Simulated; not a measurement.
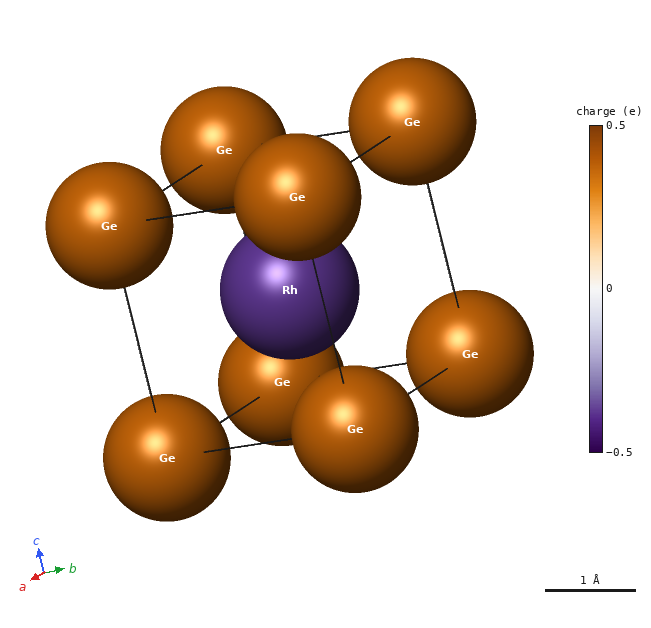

Spheres-only model, viewed slightly off an axis. The outline marks the simulation cell. The atoms of this GeRh cell are coloured by their Bader charge.

Calculation details: DFT PBE, scalar-relativistic, plane waves, PAW; a cutoff energy of 420 eV, the zone sampled with 18×18×18 points, Gaussian smearing of 0.1 eV, no spin polarisation.

> Give the charges by element.

Most positive: Ge; most negative: Rh. Charges: about Ge +0.4 e; Rh -0.4 e.

The structure was taken from a structure type filled with these elements by a generator (whether the compound takes this form wasn't checked). Earlier steps of the study may have refined or changed the cell and positions. The program was used for an electronic-structure calculation on it.

Timing: the PBE single point behind this (2 atoms in its input) took 27 s on one thread of Arm Neoverse V1, with a peak memory of 0.41 GiB. The host was shared with other jobs. The program was a development build.
